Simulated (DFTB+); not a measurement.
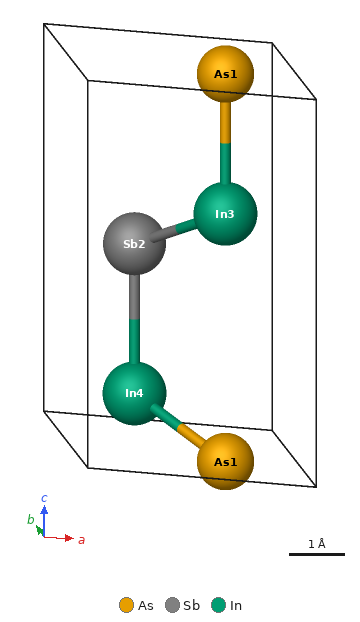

The input geometry (ball-and-stick view of the cell of the calculation, seen slightly off an axis; atoms are numbered from 1 in the order of the input). Near neighbours in the crystal (not all of them lie inside the picture): As has 4 In at 2.65 to 2.71 Å; Sb has 4 In at 2.79 to 2.84 Å; In has 1 As at 2.65 Å and 3 Sb at 2.79 Å; In has 3 As at 2.71 Å and 1 Sb at 2.84 Å.

## Single-point calculation of In₂SbAs

- system: In₂SbAs (4 atoms in the cell)
- method: GFN1-xTB tight binding with k points (DFTB+ 25.1)

The structure was built on a prototype by a generator; it need not be a known phase. The run did not end well. The geometry comes from this level: r2SCAN.

## Input
```
Geometry = GenFormat {
4 F
As Sb In
1 1 0.66666667 0.33333333 0.00088399
2 2 0.33333333 0.66666667 0.49750983
3 3 0.66666667 0.33333333 0.64037911
4 3 0.33333333 0.66666667 0.11122706
0.0 0.0 0.0
4.47019113 0.00000000 0.00000000
-2.23509557 3.87129908 -0.00000000
0.00000000 -0.00000000 7.36001047
}

Hamiltonian = xTB {
  Method = "GFN1-xTB"
  SCCTolerance = 1e-7
  MaxSCCIterations = 150
  Filling = Fermi { Temperature [eV] = 0.02 }
  KPointsAndWeights = SupercellFolding {
    6 0 0
    0 6 0
    0 0 4
    0.0 0.0 0.0
  }
}

Analysis { PrintForces = Yes }
Options { WriteResultsTag = Yes }
ParserOptions { ParserVersion = 14 }
```

Launch command:
```bash
dftb+
```

## The program's output
```
|===============================================================================
|
|  DFTB+ development version (commit: a23bfb2)
|
|
|===============================================================================
|
|  When publishing results obtained with DFTB+, please cite the following
|  reference:
|
|    Recent Developments in DFTB+, a Software Package for Efficient Atomistic
|    Quantum Mechanical Simulations, J. Phys. Chem. A 129, 5373−5390 (2025).
|
|  You should also cite additional publications crediting the parametrization
|  data you use. Please consult the documentation of the SK-files for the
|  references.
|
|===============================================================================

Reading input file 'dftb_in.hsd'
Parser version: 14

--------------------------------------------------------------------------------

Processed input in HSD format written to 'dftb_pin.hsd'

Starting initialization...
--------------------------------------------------------------------------------
WARNING!
-> Dipole printed for extended system : value printed is not well defined
OpenMP threads:              1
Chosen random seed:          362997498
Current stacksize:           unlimited
Mode:                        Static calculation
Self consistent charges:     Yes
SCC-tolerance:                 0.100000E-06
Max. scc iterations:                    150
Shell resolved Hubbard:      Yes
Spin polarisation:           No
Nr. of up electrons:             8.000000
Nr. of down electrons:           8.000000
Periodic boundaries:         Yes
Electronic solver:           Relatively robust
Mixer:                       Broyden mixer
Mixing parameter:                  0.200000
Nr. of chrg. vec. in memory:            150
Max. SCC-cycles:                        150
tblite library version:      0.3.0
-> parametrization:          GFN1-xTB
-> repulsion:                Yes
-> dispersion:               Yes
-> halogen bonding:          Yes
-> electrostatics:           Yes
   -> isotropic:             Yes
   -> anisotropic:           No
   -> third-order:           Yes
Electronic temperature:              0.734986E-03 H      0.200000E-01 eV
Initial charges:             Set automatically (system chrg:   0.000E+00)
Included shells:            As:  s, p, d
                            Sb:  s, p, d
                            In:  s, p, d
K-points and weights:           1:  0.000000  0.000000  0.000000     0.006944
                                2:  0.000000  0.000000  0.250000     0.013889
                                3:  0.000000  0.000000  0.500000     0.006944
                                4:  0.000000  0.166667  0.000000     0.013889
                                5:  0.000000  0.166667  0.250000     0.013889
                                6:  0.000000  0.166667  0.500000     0.013889
                                7:  0.000000  0.166667  0.750000     0.013889
                                8:  0.000000  0.333333  0.000000     0.013889
                                9:  0.000000  0.333333  0.250000     0.013889
                               10:  0.000000  0.333333  0.500000     0.013889
                               11:  0.000000  0.333333  0.750000     0.013889
                               12:  0.000000  0.500000  0.000000     0.006944
                               13:  0.000000  0.500000  0.250000     0.013889
                               14:  0.000000  0.500000  0.500000     0.006944
                               15:  0.166667  0.000000  0.000000     0.013889
                               16:  0.166667  0.000000  0.250000     0.013889
                               17:  0.166667  0.000000  0.500000     0.013889
                               18:  0.166667  0.000000  0.750000     0.013889
                               19:  0.166667  0.166667  0.000000     0.013889
                               20:  0.166667  0.166667  0.250000     0.013889
                               21:  0.166667  0.166667  0.500000     0.013889
                               22:  0.166667  0.166667  0.750000     0.013889
                               23:  0.166667  0.333333  0.000000     0.013889
                               24:  0.166667  0.333333  0.250000     0.013889
                               25:  0.166667  0.333333  0.500000     0.013889
                               26:  0.166667  0.333333  0.750000     0.013889
                               27:  0.166667  0.500000  0.000000     0.013889
                               28:  0.166667  0.500000  0.250000     0.013889
                               29:  0.166667  0.500000  0.500000     0.013889
                               30:  0.166667  0.500000  0.750000     0.013889
                               31:  0.166667  0.666667  0.000000     0.013889
                               32:  0.166667  0.666667  0.250000     0.013889
                               33:  0.166667  0.666667  0.500000     0.013889
                               34:  0.166667  0.666667  0.750000     0.013889
                               35:  0.166667  0.833333  0.000000     0.013889
                               36:  0.166667  0.833333  0.250000     0.013889
                               37:  0.166667  0.833333  0.500000     0.013889
                               38:  0.166667  0.833333  0.750000     0.013889
                               39:  0.333333  0.000000  0.000000     0.013889
                               40:  0.333333  0.000000  0.250000     0.013889
                               41:  0.333333  0.000000  0.500000     0.013889
                               42:  0.333333  0.000000  0.750000     0.013889
                               43:  0.333333  0.166667  0.000000     0.013889
                               44:  0.333333  0.166667  0.250000     0.013889
                               45:  0.333333  0.166667  0.500000     0.013889
                               46:  0.333333  0.166667  0.750000     0.013889
                               47:  0.333333  0.333333  0.000000     0.013889
                               48:  0.333333  0.333333  0.250000     0.013889
                               49:  0.333333  0.333333  0.500000     0.013889
                               50:  0.333333  0.333333  0.750000     0.013889
                               51:  0.333333  0.500000  0.000000     0.013889
                               52:  0.333333  0.500000  0.250000     0.013889
                               53:  0.333333  0.500000  0.500000     0.013889
                               54:  0.333333  0.500000  0.750000     0.013889
                               55:  0.333333  0.666667  0.000000     0.013889
                               56:  0.333333  0.666667  0.250000     0.013889
                               57:  0.333333  0.666667  0.500000     0.013889
                               58:  0.333333  0.666667  0.750000     0.013889
                               59:  0.333333  0.833333  0.000000     0.013889
                               60:  0.333333  0.833333  0.250000     0.013889
                               61:  0.333333  0.833333  0.500000     0.013889
                               62:  0.333333  0.833333  0.750000     0.013889
                               63:  0.500000  0.000000  0.000000     0.006944
                               64:  0.500000  0.000000  0.250000     0.013889
                               65:  0.500000  0.000000  0.500000     0.006944
                               66:  0.500000  0.166667  0.000000     0.013889
                               67:  0.500000  0.166667  0.250000     0.013889
                               68:  0.500000  0.166667  0.500000     0.013889
                               69:  0.500000  0.166667  0.750000     0.013889
                               70:  0.500000  0.333333  0.000000     0.013889
                               71:  0.500000  0.333333  0.250000     0.013889
                               72:  0.500000  0.333333  0.500000     0.013889
                               73:  0.500000  0.333333  0.750000     0.013889
                               74:  0.500000  0.500000  0.000000     0.006944
                               75:  0.500000  0.500000  0.250000     0.013889
                               76:  0.500000  0.500000  0.500000     0.006944

K-points in absolute space:     1:  0.000000  0.000000  0.000000
                                2:  0.000000  0.000000  0.017975
                                3:  0.000000  0.000000  0.035949
                                4:  0.000000  0.022782  0.000000
                                5:  0.000000  0.022782  0.017975
                                6:  0.000000  0.022782  0.035949
                                7:  0.000000  0.022782  0.053924
                                8:  0.000000  0.045564  0.000000
                                9:  0.000000  0.045564  0.017975
                               10:  0.000000  0.045564  0.035949
                               11:  0.000000  0.045564  0.053924
                               12:  0.000000  0.068346  0.000000
                               13:  0.000000  0.068346  0.017975
                               14:  0.000000  0.068346  0.035949
                               15:  0.019730  0.011391  0.000000
                               16:  0.019730  0.011391  0.017975
                               17:  0.019730  0.011391  0.035949
                               18:  0.019730  0.011391  0.053924
                               19:  0.019730  0.034173  0.000000
                               20:  0.019730  0.034173  0.017975
                               21:  0.019730  0.034173  0.035949
                               22:  0.019730  0.034173  0.053924
                               23:  0.019730  0.056955  0.000000
                               24:  0.019730  0.056955  0.017975
                               25:  0.019730  0.056955  0.035949
                               26:  0.019730  0.056955  0.053924
                               27:  0.019730  0.079737  0.000000
                               28:  0.019730  0.079737  0.017975
                               29:  0.019730  0.079737  0.035949
                               30:  0.019730  0.079737  0.053924
                               31:  0.019730  0.102519  0.000000
                               32:  0.019730  0.102519  0.017975
                               33:  0.019730  0.102519  0.035949
                               34:  0.019730  0.102519  0.053924
                               35:  0.019730  0.125301  0.000000
                               36:  0.019730  0.125301  0.017975
                               37:  0.019730  0.125301  0.035949
                               38:  0.019730  0.125301  0.053924
                               39:  0.039460  0.022782  0.000000
                               40:  0.039460  0.022782  0.017975
                               41:  0.039460  0.022782  0.035949
                               42:  0.039460  0.022782  0.053924
                               43:  0.039460  0.045564  0.000000
                               44:  0.039460  0.045564  0.017975
                               45:  0.039460  0.045564  0.035949
                               46:  0.039460  0.045564  0.053924
                               47:  0.039460  0.068346  0.000000
                               48:  0.039460  0.068346  0.017975
                               49:  0.039460  0.068346  0.035949
                               50:  0.039460  0.068346  0.053924
                               51:  0.039460  0.091128  0.000000
                               52:  0.039460  0.091128  0.017975
                               53:  0.039460  0.091128  0.035949
                               54:  0.039460  0.091128  0.053924
                               55:  0.039460  0.113910  0.000000
                               56:  0.039460  0.113910  0.017975
                               57:  0.039460  0.113910  0.035949
                               58:  0.039460  0.113910  0.053924
                               59:  0.039460  0.136692  0.000000
                               60:  0.039460  0.136692  0.017975
                               61:  0.039460  0.136692  0.035949
                               62:  0.039460  0.136692  0.053924
                               63:  0.059190  0.034173  0.000000
                               64:  0.059190  0.034173  0.017975
                               65:  0.059190  0.034173  0.035949
                               66:  0.059190  0.056955  0.000000
                               67:  0.059190  0.056955  0.017975
                               68:  0.059190  0.056955  0.035949
                               69:  0.059190  0.056955  0.053924
                               70:  0.059190  0.079737  0.000000
                               71:  0.059190  0.079737  0.017975
                               72:  0.059190  0.079737  0.035949
                               73:  0.059190  0.079737  0.053924
                               74:  0.059190  0.102519  0.000000
                               75:  0.059190  0.102519  0.017975
                               76:  0.059190  0.102519  0.035949

Extra options:
                             Mulliken analysis
                             Force calculation
Force type                   original

--------------------------------------------------------------------------------

***  Geometry step: 0

 iSCC Total electronic   Diff electronic      SCC error
ERROR!
-> Failure in LAPACK routine zpotrf, unable to complete Cholesky factorization of B, info: 60
Note: The following floating-point exceptions are signalling: IEEE_INVALID_FLAG IEEE_DIVIDE_BY_ZERO IEEE_UNDERFLOW_FLAG
ERROR STOP
```

## What the run reported

```json
{"quantity": "outcome", "value": "ended with an error"}
{"quantity": "space group (tolerance 0.01 Å)", "value": "P3m1 (156)"}
{"quantity": "hardware", "value": "1 thread of Intel Xeon @ 2.50GHz (Skylake/Cascade Lake), 64 GiB of memory available, shared host"}
{"quantity": "peak memory", "value": "0.069 GiB"}
```

## What went wrong

The run ended with an error.

The DFTB+ run behind this (4 atoms in its input) lasted 0.42 s of wall time on one thread of Intel Xeon Platinum 8259CL (Skylake/Cascade Lake). The machine was shared with other jobs, which can slow a run.
